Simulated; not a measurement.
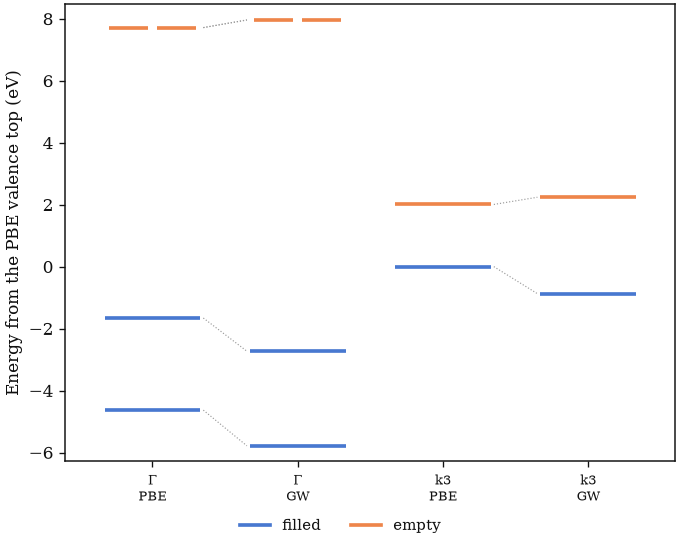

Kohn-Sham (PBE) and quasiparticle levels side by side at points of the k mesh; filled and empty levels have different colours.

System: TlCl, space group Pm-3m (No. 221), 2 atoms in the cell.

```yaml
crystal:
  lattice:
    - [3.80000, 0.00000, 0.00000]
    - [0.00000, 3.80000, 0.00000]
    - [0.00000, 0.00000, 3.80000]
  atoms:
    - { symbol: Tl, position: [0.00000, 0.00000, 0.00000] }
    - { symbol: Cl, position: [0.50000, 0.50000, 0.50000] }
```

Method: G0W0@PBE, plasmon-pole screening, hand-made PAW set, no spin polarisation, 4×4×4 k mesh, 660 eV cutoff (unnamed-code-dev).

Q: By how much does GW open the gap?

A: The gap on the mesh goes from 2.01 eV in PBE to 3.11 eV, an opening of 1.11 eV before rounding.

Q: How is the correction shared between the two band edges?

A: The valence top moves by −0.87 eV and the conduction bottom by +0.23 eV.

These values hold for 353 empty bands and a screening cutoff of 200 eV on this mesh, not for the basis limit. Spin-orbit coupling is left out, which matters for Tl.
